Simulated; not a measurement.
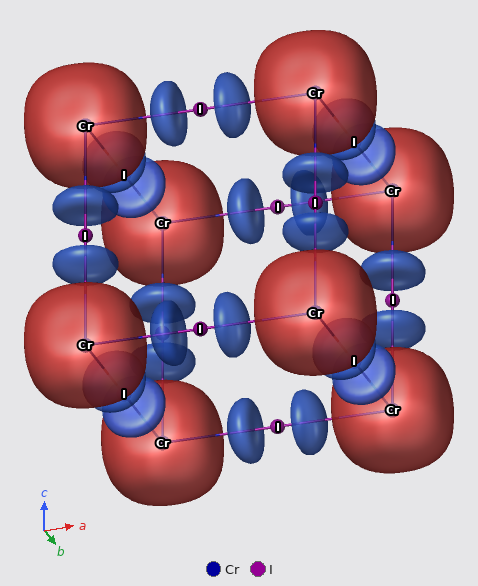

The picture shows: CrI$_{3}$. Isosurfaces of the spin density (up minus down) at +0.02 (red) and −0.02 e/Å³ (blue), seen at an oblique angle. Sticks mark near contacts.

Space group Pm-3m; started from the ReO3 prototype, which need not be the ambient phase; changed on purpose from its base cell (volume × 1.040); spin-polarised.

Computed with an electronic-structure code, DFT PBE, scalar-relativistic, plane waves, PAW.

In a PAW calculation such maps are meaningful between the atoms, not at the nuclei.

Question: Where is the spin, and how is it ordered?

Answer: The largest spin moments sit on Cr: +3.4 μB in one cell of 4 atoms, with smaller moments on other sites: I (up to −0.11 μB): parallel main moments, as they must be, since the calculation's own cell holds one magnetic site. The cell of the calculation (4 atoms) carries 3.2 μB of net spin moment.

Time and hardware: the PBE single point behind this (4 atoms in its input) needed 15 s of wall time on 2 threads of Arm Neoverse V2, with a peak memory of 0.57 GiB. The host was shared, and the program was a development build.
